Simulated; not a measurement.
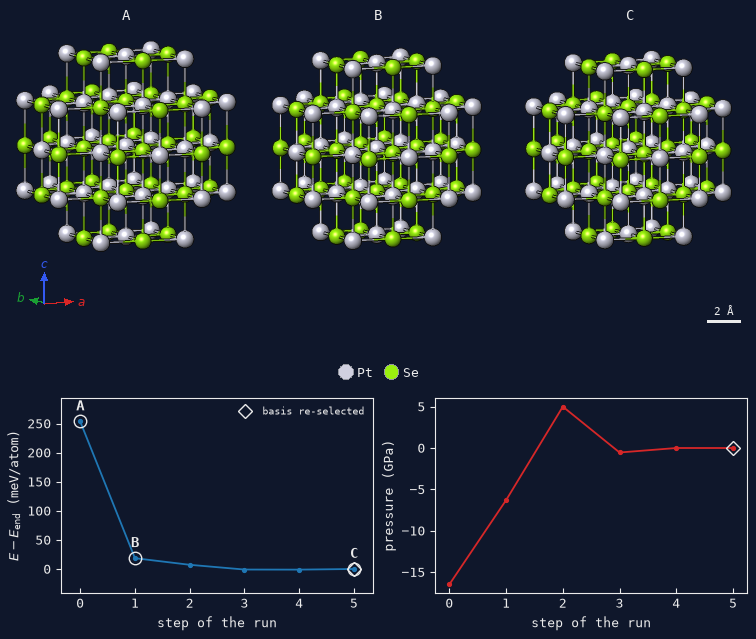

Frames of a relaxation of solid PtSe (a generated structure, set up in Fm-3m), marked on the history of the run. Style: ball-and-stick. Shown: the conventional cell (4 times the calculation's cell), slightly off an axis. Lengths and directions refer to the drawn axes.

The run lets cell and atoms move.

Method: Kohn-Sham DFT of a periodic cell, HSE06, built-in PAW.

Input
```yaml
crystal:
  lattice:
    - [0.0, 2.79841113, 2.79841113]
    - [2.79841113, 0.0, 2.79841113]
    - [2.79841113, 2.79841113, 0.0]
  atoms:
    - { symbol: Pt, position: [0.5, 0.5, 0.5] }
    - { symbol: Se, position: [0.0, 0.0, 0.0] }
hamiltonian:
  xc: hse06
  pseudopotentials: { kind: paw }
kpoints:
  mp_grid: { grid: [4, 4, 4] }
scf:
  occupations: { method: fermi_dirac, width: 0.05 }
output:
  forces: true
  stress: true
  eigenvalues: true
relax:
  f_tol: 0.01
  max_steps: 40
  cell: { stress_tol: 0.05 }
```

Run as
```bash
dft run input.yaml --threads 2 --pin off --max-ram 5632MiB --backend cpu --events-out ev --progress --plain --runs-dir out
```

### Describe the path.

The energy falls by 254 meV per atom in 4 accepted moves (5 points after the start). All forces vanish by symmetry, so only the cell relaxes. The pressure goes from −16.49 to −0.01 GPa. At 1 point the geometry stayed and the basis and grid were re-selected for the new cell (energy shift of 1.1 meV per atom at most each time). No atom moves by more than 0.005 Å relative to the cell. The volume changes by −18.2 %, with a = b = c 5.597 → 5.235 Å (−6.5 %). Some distances before and after: Pt–Se 2.798 → 2.617 Å. The space group stays Fm-3m (No. 225). The run took 40 s on 2 threads of Arm Neoverse V1, on a shared host, peak memory 0.74 GiB. Energy changes below include the shifts from bases selected anew. From step 0 to 1: volume −13.9 %, energy −235 meV per atom. From step 1 to 5: volume −4.9 %, energy −18.6 meV per atom.

| step | E − E(0), meV/atom | pressure, GPa | volume, Å³/atom | note |
| --- | --- | --- | --- | --- |
| 0 | 0.00 | -16.49 | 21.915 |  |
| 1 | -235.07 | -6.30 | 18.863 |  |
| 2 | -246.42 | 4.99 | 17.370 |  |
| 3 | -254.59 | -0.55 | 18.000 |  |
| 4 | -254.72 | 0.00 | 17.931 |  |
| 5 | -253.62 | -0.01 | 17.931 | same geometry, new basis |

Limits of the set-up: the k-point mesh may be coarse for a cell with partly filled bands.
